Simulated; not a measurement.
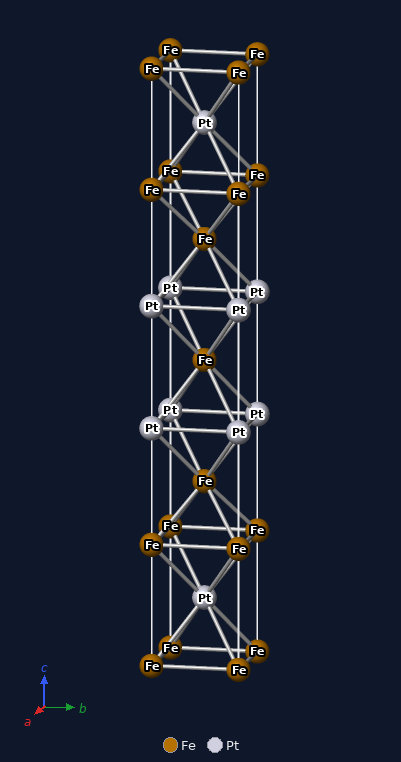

The crystal in a ball-and-stick representation, seen slightly off an axis. The frame is the conventional unit cell; atoms at its boundary are shown with their periodic copies. Cell: a = 2.71 Å, b = 2.71 Å, c = 18.63 Å, α = 90.00°, β = 90.00°, γ = 90.00°.

Origin of the cell: a structure type filled with these elements by a generator (whether the compound takes this form wasn't checked). Earlier steps of the study, as a rule a relaxation of our own, may have changed the cell and positions, so they can lie some per cent off the listed ones. A calculation with the program used it as input.

What structure is drawn here?

Answer. Its composition is Fe3Pt2. It is body-centred tetragonal, space group I4/mmm (No. 139). Counting shared atoms by their share gives 6 Fe, 4 Pt, or 10 atoms. The coordination shell of Pt holds eight Fe and four Pt in a cuboctahedral arrangement (about 2.7 Å to Fe, 2.7 Å to Pt). Fe takes two kinds of site: 2a with eight Pt and four Fe in a cuboctahedral arrangement (about 2.7 Å to Pt, 2.7 Å to Fe); 4e with eight Fe and four Pt in a cuboctahedral arrangement (about 2.6 to 2.7 Å to Fe, 2.7 Å to Pt). The bonds build a three-dimensional framework.

Electronic-structure method: DFT PBE, scalar-relativistic, plane waves, PAW. Parameters: plane waves to 420 eV, k-points about 0.16 Å⁻¹ apart, Gaussian smearing of 0.1 eV, collinear spins.

Which atoms carry magnetic moments in this run, and how do they order?

Answer. The state reached is ferromagnetic. Sizes: Fe 2.9 to 3.0 μB and Pt 0.4 μB; net moment 9.3 μB in the run's cell of 5 atoms.

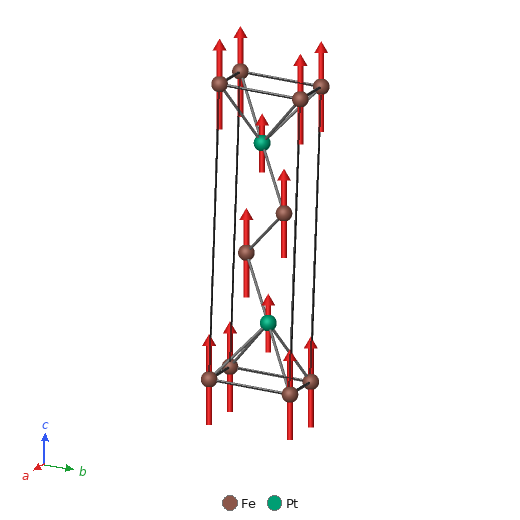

Site moments above 0.25 μB as arrows, small induced ones on non-metal atoms left out (red along the largest or up, blue against, purple across). The run's cell of 5 atoms is drawn in a reduced setting, so axes and origin can differ from the first picture.

How large a gap does the method give, if there is one?

Answer. No gap: in this calculation bands cross the Fermi level.

What net charge does each kind of atom have (Bader)?

Answer. Fe +0.33 to +0.65 e; Pt -0.66 e.

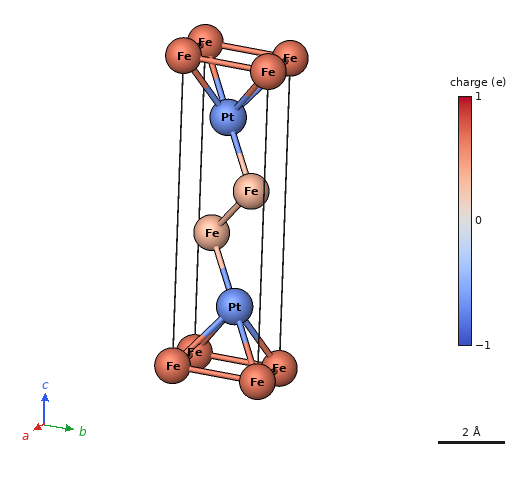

The atoms coloured by those charges. The run's cell of 5 atoms is drawn in a reduced setting, so axes and origin can differ from the first picture.

Is the structure in equilibrium?

Answer. Yes. The largest force is 0.01 eV/Å. The pressure is 0.0 GPa, close to zero.

Cost: the run behind this (5 atoms in its input, 2 SCF iterations) took 2.7 min of wall time on 4 threads of Intel Xeon Platinum 8375C (Ice Lake), with a peak memory of 3.2 GiB. Command: `dft run input.yaml --threads 4 --pin off --max-ram 8192MiB --backend cpu --events-out ev --progress --plain --runs-dir out`. The host was shared, and the program was a development build.
